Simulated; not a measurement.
```
Pr O Ba
1.0
     4.54535    0.00000    0.00000
     0.00000    4.54535    0.00000
     0.00000    0.00000    4.54535
Pr O Ba
1 3 1
Direct
  0.00000 0.00000 0.00000
  0.50000 0.00000 0.00000
  0.00000 0.50000 0.00000
  0.00000 0.00000 0.50000
  0.50000 0.50000 0.50000
```

Space group Pm-3m; built by placing these elements on a known structure type; computed pressure about −7 GPa in this cell; the SCF solution may not be the lowest one; Hubbard U of 3.53 eV on Pr f only; site moments Pr: +1.1 μB in one cell of 5 atoms, with smaller moments on O (up to −0.07 μB) (parallel moments, as they must be, since the calculation's own cell holds one magnetic site); spin-polarised.

The calculation used an electronic-structure code, DFT, PAW plane waves, PBE+U.

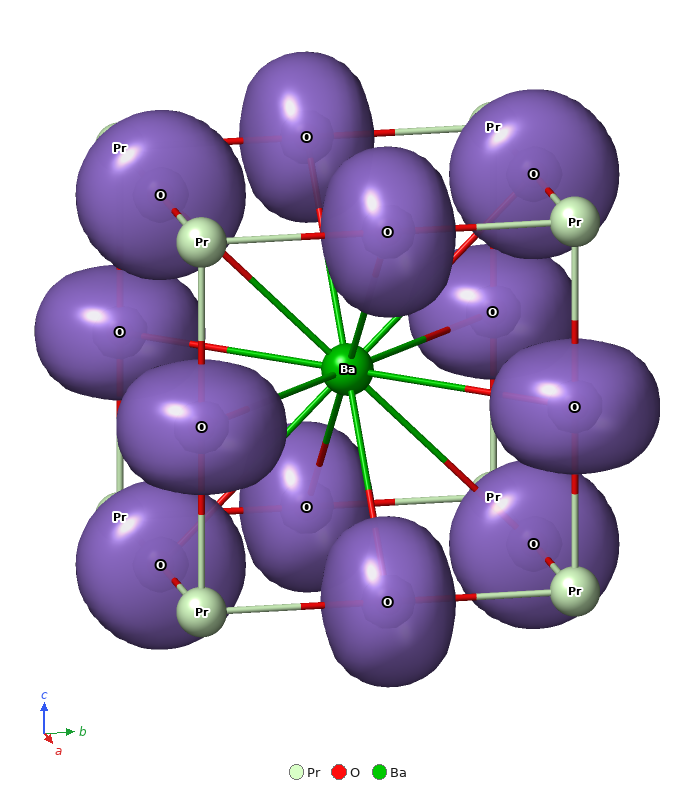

BaPrO3. Isosurface of the electron localisation function at 0.65 (purple), seen slightly off an axis. Core shells are left out. Sticks mark near contacts.

Core electrons are frozen (PAW), and the valence fields are smoothed inside the atomic spheres.

### Identify the bonds, lone pairs and shells in this picture.

The ELF exceeds this value in three regions wrapped around O (the valence shell of each), counted in one cell of 5 atoms. Any copies at cell faces, edges or corners count once. Profiles from the grid: Pr–O (2.27 Å): the ELF is about 0.30 at the midpoint (no localised pair shows between them). Ba–O (3.21 Å): the ELF is about 0.05 at the midpoint: an ionic contact with no shared pair.

### What Bader charges does the calculation give?

Electrons move from Pr and Ba towards O. Bader charges: Pr +2.24, O −1.27 and Ba +1.58 e.

Cost: the run behind this (5 atoms in its input) needed 31 s of wall time on one thread (processor not recorded). The program was a development build.
